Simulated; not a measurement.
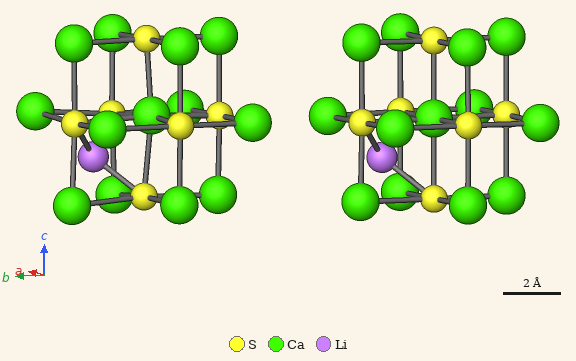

Two geometries of a defect cell of composition S$_{32}$Ca$_{32}$Li (cell charge +1), drawn at one scale. One is the start of a relaxation, the other its converged end. A ball-and-stick model of the atoms within 4.2 Å of the atom that moves most (axes of the cell of the calculation (origin shifted)), seen from a free direction.

Theory: DFT, PBEsol, PAW, plane waves. Set-up: plane-wave cutoff 420 eV; k-point mesh 1 × 1 × 1; mesh shifted by (0.25, 0.25, 0.25); no spin polarisation; atoms relaxed in a fixed cell; force threshold 0.03 eV/Å; at most 80 steps.

Which of the two is the end point?

Answer. The left one is the relaxed one. The largest moves, 0.25 Å, are those of Ca atoms. By element the largest moves are Ca 0.25 Å, S 0.11 Å, Li 0.04 Å. The lattice vectors keep their values. Near-neighbour distances that change, for instance: Ca–Li 2.422 → 2.678 Å, Ca–Li 2.472 → 2.676 Å, Ca–S 2.862 → 2.723 Å, Ca–S 2.770 → 2.909 Å. Among the angles between lasting bonds that change: S–Ca–S 179.6° → 170.7°, S–Ca–S 179.4° → 170.7°, S–Ca–S 90.2° → 82.1°. After 4 geometry steps the energy has fallen by 1.206 eV per cell of the calculation. The largest force component goes from 1.4 to 0.0036 eV/Å. Cost: 5.8 s on 1 × NVIDIA GB200 with 8 threads of Arm Neoverse-V2, peak memory 1.9 GiB.

Limits of the set-up: the cell is charged, on a uniform background, and energies carry no finite-size correction.
